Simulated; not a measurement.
Input file:

```
crystal:
  lattice:
    - [4.6890984391, 0.0, 0.0]
    - [-2.3445492196, 4.0608783691, 0.0]
    - [0.0, 0.0, 11.4630877222]
  atoms:
    - { symbol: Cd, position: [0.3333333333, 0.6666666667, 0.6660030326] }
    - { symbol: Cd, position: [0.6666666667, 0.3333333333, 0.3333769779] }
    - { symbol: Hg, position: [0.0, 0.0, 0.9999899409] }
    - { symbol: Te, position: [0.3333333333, 0.6666666667, 0.9158118841] }
    - { symbol: Te, position: [0.6666666667, 0.3333333333, 0.583683497] }
    - { symbol: Te, position: [0.0, 0.0, 0.2511346674] }
basis:
  ecutwfc: 420
kpoints:
  mp_grid: { grid: [12, 12, 4] }
hamiltonian:
  xc: pbe
scf:
  occupations: { method: gaussian, width: 0.1 }
output:
  forces: true
  stress: true
  eigenvalues: true
  write_density: true
  write_potential: true
  elf: true
  volumetric_format: npy
relax:
  adjacent_minimum: "off"
  f_tol: 0.01
  max_steps: 80
  cell: { stress_tol: 0.05 }
```

Run with:

```sh
dft run input.yaml --threads 1 --pin off --max-ram 2560MiB --backend cpu --events-out ev --progress --plain --runs-dir out
```

Below, planes, directions and counts refer to the conventional cell (a = 4.69 Å, b = 4.69 Å, c = 11.47 Å, α = 90.00°, β = 90.00°, γ = 120.00°).

The fields are those of the run's last geometry, not of the input's.

Space group P3m1; a structure generated by program, which may or may not match a known phase.

Method: DFT PBE, scalar-relativistic, plane waves, PAW.

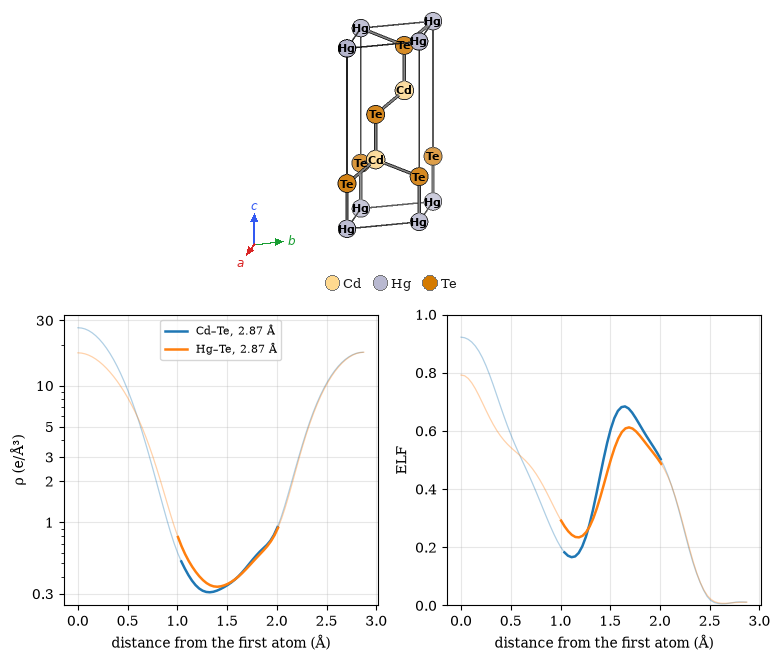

Cd₂HgTe₃. Valence electron density and ELF along straight lines between neighbouring atoms. Thin, pale parts lie inside the atomic spheres. The structure is drawn too.

The density is the valence pseudo-density of a PAW calculation; it isn't the true density close to the nuclei.

Compare the contacts.

Answer. Cd–Te (2.87 Å): ρ is about 0.32 e/Å³ halfway; the ELF is about 0.50 at the midpoint and 0.15 at its lowest between the atoms.
Hg–Te (2.87 Å): ρ is about 0.34 e/Å³ halfway; the ELF is about 0.40 at the midpoint and 0.25 at its lowest between the atoms.

A run of the PBE cell relaxation behind this (6 atoms in its input) needed 5.5 min (wall time) on one thread of Arm Neoverse V2, with a peak memory of 0.91 GiB. The host was shared, and the program was a development build.
